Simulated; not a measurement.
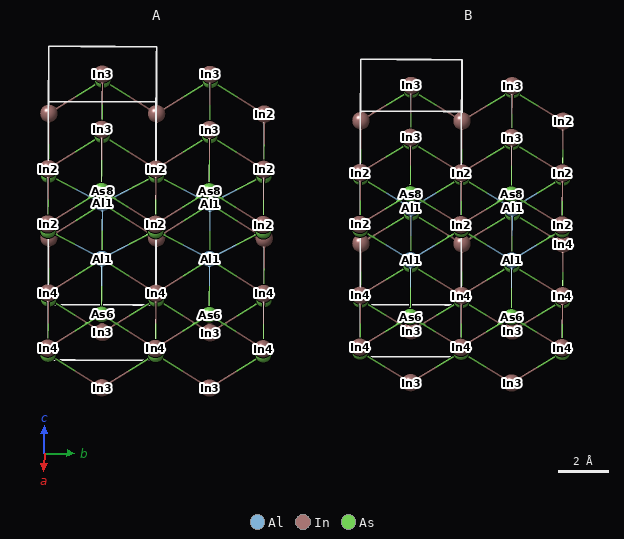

Two geometries of a crystal of AlIn$_{3}$As$_{4}$ (a generated structure, set up in P-4m2) (coarse preliminary run), drawn at one scale. One is the start of a relaxation, the other its converged end. A ball-and-stick model of the cell of the calculation, repeated 2 × 2 × 1 with one cell outlined, seen from a free direction.

The calculation used DFT PBE, scalar-relativistic, plane waves, PAW. (plane-wave cutoff 420 eV; k-point mesh 4 × 4 × 2; occupations gaussian; smearing width 0.1 eV; no spin polarisation; cell and atoms relaxed; force threshold 0.04 eV/Å; at most 70 steps)

**Which geometry has the lower energy?**

Structure A is the relaxed one. Over 3 accepted moves (4 points after the start) the energy falls by 213 meV per atom. The largest force component goes from 1.9 to 0.011 eV/Å. The pressure goes from 14.70 to −0.05 GPa. The SCF was repeated once at an unchanged geometry on a basis and grid sized afresh for the cell, which shifted the energy by 1.4 meV per atom at most. The largest moves relative to the cell, 0.19 Å, are those of As atoms. By element the largest moves are As 0.19 Å, In 0.12 Å. Al stays in place. Cell: a = b 4.048 → 4.313 Å (+6.5 %), c 11.450 → 12.056 Å (+5.3 %). Volume +19.5 %. Some distances before and after: As–In 2.479 → 2.675 Å, Al–As 2.479 → 2.525 Å. Bond angles that change, for instance: As–Al–As 109.5° → 117.3°, Al–As–Al 109.5° → 117.3°, As–Al–As 109.5° → 105.7°. The space group stays P-4m2 (No. 115). The run took 55 s on 1 thread of Intel(R) Xeon(R) Processor @ 2.70GHz, with other jobs on the host, peak memory 0.52 GiB.

Limits of the set-up: the k-point mesh may be coarse for a cell with partly filled bands.
